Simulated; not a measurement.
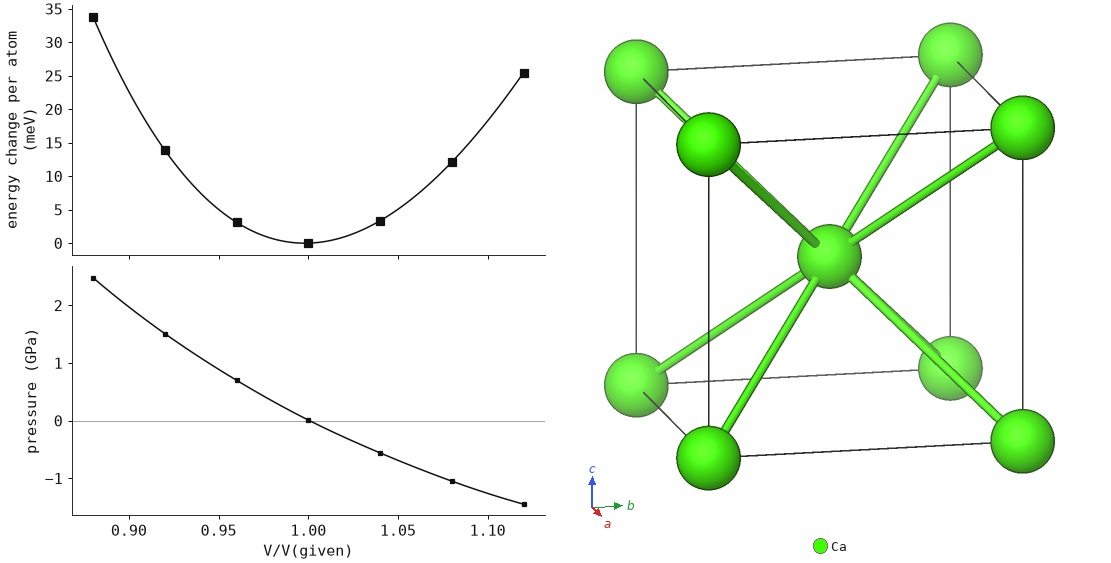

The figure shows the energy change per atom and pressure against V/V(given) for Ca, space group Im-3m (No. 229). The conventional cell is drawn beside the plot.

Cell as given: a = 3.804 Å, b = 3.804 Å, c = 3.804 Å, α = 109.47°, β = 109.47°, γ = 109.47°; 1 atom.

How it was computed, with an electronic-structure code: plane-wave DFT, scalar-relativistic PAW made under PBE with cores redone for the functional, no dispersion; the given relaxed cell is scaled uniformly, energy at zero smearing counts from the unscaled cell, pressure at the given Fermi-Dirac smearing is positive in compression. Level: BLYP, no spin polarisation.

wave cutoff 420 eV; smearing width 0.1 eV; k mesh 11×11×11.

V(given) is 42.37 Å³/atom.

What equilibrium volume and bulk modulus follow from the curve?

A third-order Birch–Murnaghan fit gives V0 = 42.29 Å³/atom, B0 = 15.3 GPa and B′ = 3.3.

How does the pressure vary with V/V(given)?

It falls from 2.48 GPa at V/V(given) 0.88 to −1.45 GPa at 1.12, and changes sign near 1.00.

Timing: 7 timed runs behind this (BLYP equation of state) took 0.65 to 0.97 s of wall time each (median 0.72 s), on 2 threads of Arm Neoverse V2. The hosts were shared, so the times are rough. The program was a development build.
